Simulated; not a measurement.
```yaml
crystal:
  lattice:
    - [0.00000, -4.67403, -4.67403]
    - [0.00000, 4.67403, -4.67403]
    - [4.67403, 0.00000, 0.00000]
  atoms:
    - { symbol: Gd, position: [0.00000, 0.00000, 0.00000] }
    - { symbol: In, position: [0.50000, 0.00000, 0.00000] }
    - { symbol: In, position: [0.75000, 0.25000, 0.50000] }
    - { symbol: In, position: [0.75000, 0.75000, 0.50000] }
    - { symbol: Gd, position: [0.50000, 0.50000, 0.00000] }
    - { symbol: In, position: [0.00000, 0.50000, 0.00000] }
    - { symbol: In, position: [0.25000, 0.75000, 0.50000] }
    - { symbol: In, position: [0.25000, 0.25000, 0.50000] }
```

Space group Pm-3m (the run itself found P4/mmm); started from the AuCu3 prototype, which need not be the ambient phase; spin-polarised.

Method: DFT PBE, scalar-relativistic, plane waves, PAW.

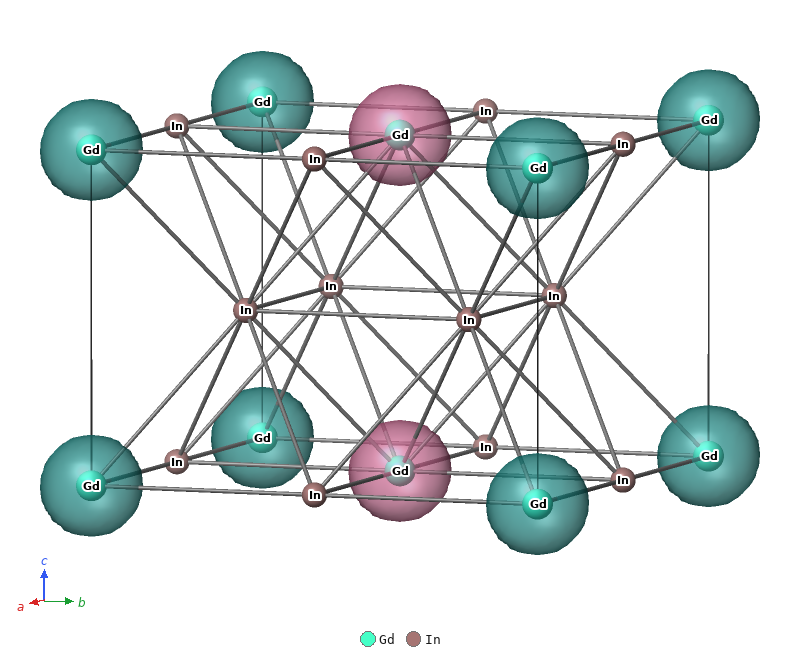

GdIn₃. Isosurfaces of the spin density at +1 (teal) and −1 e/Å³ (pink), seen slightly off an axis. Sticks mark near contacts.

Core electrons are frozen (PAW), and the valence fields are smoothed inside the atomic spheres.

Where is the spin, and how is it ordered?

The largest spin moments sit on Gd: +7.0 μB and −7.0 μB in one cell of 8 atoms: antiferromagnetic in this solution, which needn't be the ground state, with some nearest magnetic neighbours parallel and some opposed. The cell of the calculation (8 atoms) carries 0.0 μB of net spin moment.

The run behind this (8 atoms in its input, 2 SCF iterations) took 4.4 min on 2 threads of Arm Neoverse V2, with a peak memory of 1.9 GiB. Launch command: `dft run input.yaml --threads 2 --pin off --max-ram 2662MiB --backend cpu --events-out ev --progress --plain --runs-dir out`. The host was shared, so the time is rough. The program was a development build.
